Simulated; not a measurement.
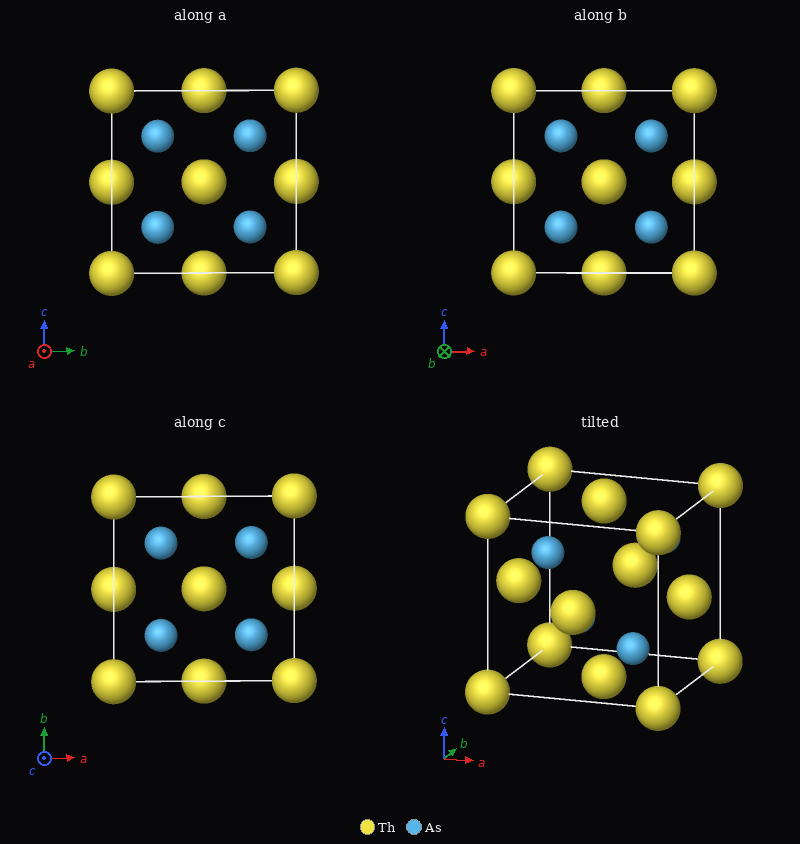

Crystal structure, spheres-only style, seen along the a axis, along the b axis, along the c axis and slightly off an axis. Lines trace the edges of the drawn cell (a repeat of the simulation cell).

Lattice parameters: a = 6.5913 Å, b = 6.7404 Å, c = 6.6530 Å, α = 89.747°, β = 90.046°, γ = 89.641°.

Question: Express the structure as a CIF in P1 with every atom of the cell, with free fractional coordinates to two decimals.

Answer:
```cif
data_structure
_symmetry_space_group_name_H-M 'P 1'
_symmetry_Int_Tables_number 1
_cell_length_a 6.5913
_cell_length_b 6.7404
_cell_length_c 6.6530
_cell_angle_alpha 89.747
_cell_angle_beta 90.046
_cell_angle_gamma 89.641
_cell_volume 295.57
loop_
_atom_site_label
_atom_site_type_symbol
_atom_site_fract_x
_atom_site_fract_y
_atom_site_fract_z
_atom_site_occupancy
Th1 Th 0.00 0.00 0.00 1
Th2 Th 0.50 0.00 0.50 1
Th3 Th 0.50 0.50 0.00 1
Th4 Th 0.00 0.50 0.50 1
As1 As 0.76 0.25 0.25 1
As2 As 0.26 0.25 0.75 1
As3 As 0.26 0.75 0.25 1
As4 As 0.76 0.75 0.75 1
```

The cell started as a structure type filled with these elements by a generator (whether the compound takes this form wasn't checked). The cell was then strained or its atoms displaced on purpose. A calculation with the program used it as input.

Timing: the PBE single point behind this (2 atoms in its input) took 37 s of wall time on 2 threads (processor not recorded). The program was a development build.
